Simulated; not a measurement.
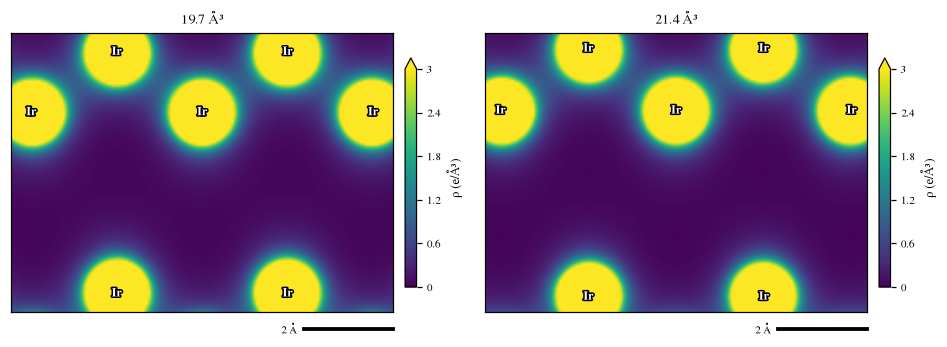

Ir. The valence charge density (pseudo) of cells scaled evenly to different volumes (given per atom above each panel), on the (011̄) plane of each (indices in the axes of the cell below), at one length scale and on one colour scale.

A generated structure, not necessarily the stable one; computed without spin polarisation.

Level of theory: DFT, LDA (PW92), plane waves (420 eV) with PAW, scalar-relativistic.

In a PAW calculation such maps are meaningful between the atoms, not at the nuclei.

The largest cell:

```yaml
crystal:
  lattice:
    - [0.00000, 2.77460, 2.77460]
    - [2.77460, 0.00000, 2.77460]
    - [2.77460, 2.77460, 0.00000]
  atoms:
    - { symbol: Ir, position: [0.12500, 0.12500, 0.12500] }
    - { symbol: Ir, position: [0.87500, 0.87500, 0.87500] }
```

| volume (Å³/atom) | Ir–Ir contact in the plane (Å) | ρ at its midpoint (e/Å³) | 
| --- | --- | --- |
| 19.72 | 2.340 | 0.923 | 
| 20.54 | 2.372 | ? | 
| 21.36 | 2.403 | 0.820 | 

> Estimate the missing row, and compare with the calculation.

Over the known rows ln ρ falls by 1.88 per Å of Ir–Ir distance (the line through the two), which gives 0.869 e/Å³ at 2.372 Å; the calculation gives 0.869 e/Å³.

Run times: 3 timed runs behind this (inputs of 2 atoms) took 0.83 to 1.5 s of wall time each, on 2 threads (processor not recorded). The program was a development build.
